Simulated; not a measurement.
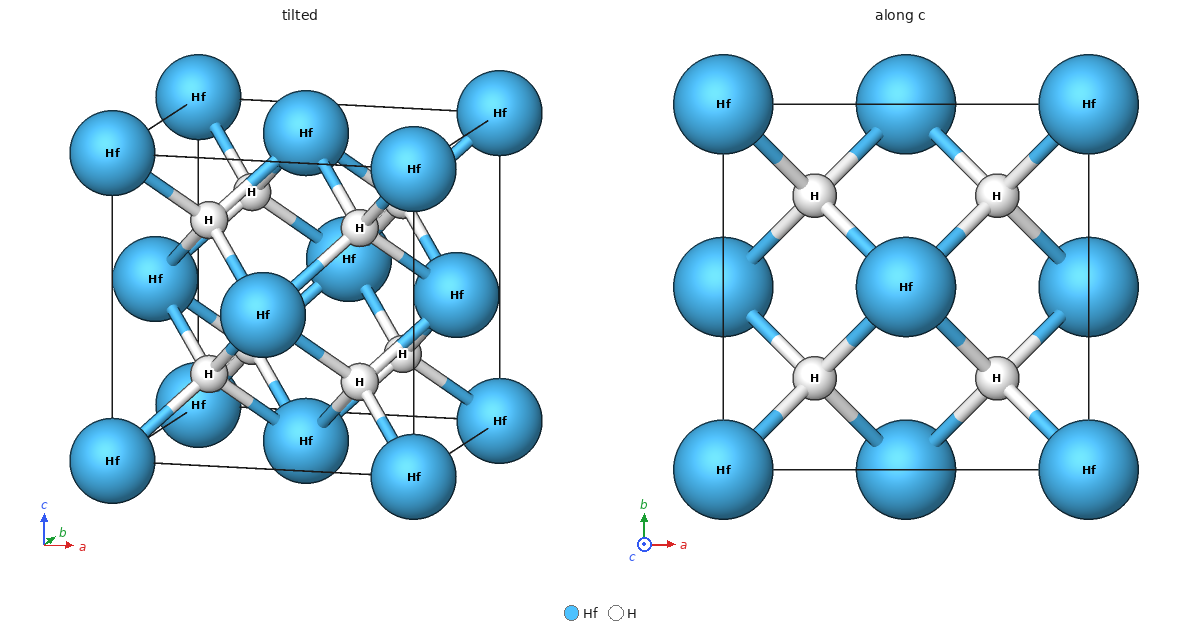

The structure above is drawn in ball-and-stick style and viewed slightly off an axis and along the c axis. Lines trace the edges of the conventional unit cell. Cell: a = 4.90 Å, b = 4.90 Å, c = 4.90 Å, α = 90.00°, β = 90.00°, γ = 90.00°.

Provenance: a generated cell, made by putting these elements into a known structure type (the compound may or may not exist in this form); not relaxed. A calculation with the program used it as input.

> In words:

The material is HfH2. The symmetry is that of Fm-3m (No. 225), on a face-centred cubic lattice. In terms of structure types, this is fluorite (CaF₂ type). The cell comprises 4 formula units: 4 Hf, 8 H. Hf is surrounded by eight H in a cubic arrangement at about 2.1 Å. The coordination shell of H holds four Hf in a tetrahedral arrangement at about 2.1 Å. Some metal-metal contacts may not be counted. The bonds build a three-dimensional framework.

The calculation used DFT, PAW plane waves, HSE06, spin-orbit, with plane waves to 420 eV, k-points about 0.56 Å⁻¹ apart, Gaussian smearing of 0.088 eV, no moments seeded, so the run stays non-magnetic, spinor wavefunctions.

> Is the electronic structure metallic or gapped?

No gap: in this calculation bands cross the Fermi level.

> How are the electrons shared out in a Bader analysis?

Hf +1.65 e; H -0.83 e.

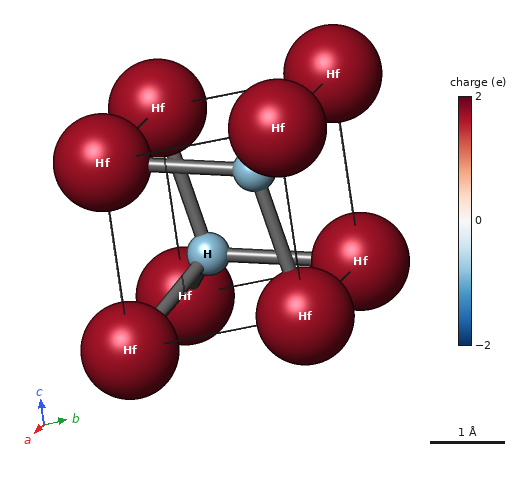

The atoms coloured by those charges. The run's cell of 3 atoms is drawn, so axes and origin can differ from the first picture.

> Do the forces and the stress vanish for this geometry?

No. All forces vanish to within 0.01 eV/Å. The pressure is -14.5 GPa, so the cell would contract.

Timing: the run behind this (3 atoms in its input) needed 59 s of wall time on 2 threads (processor not recorded). The program was a development build.
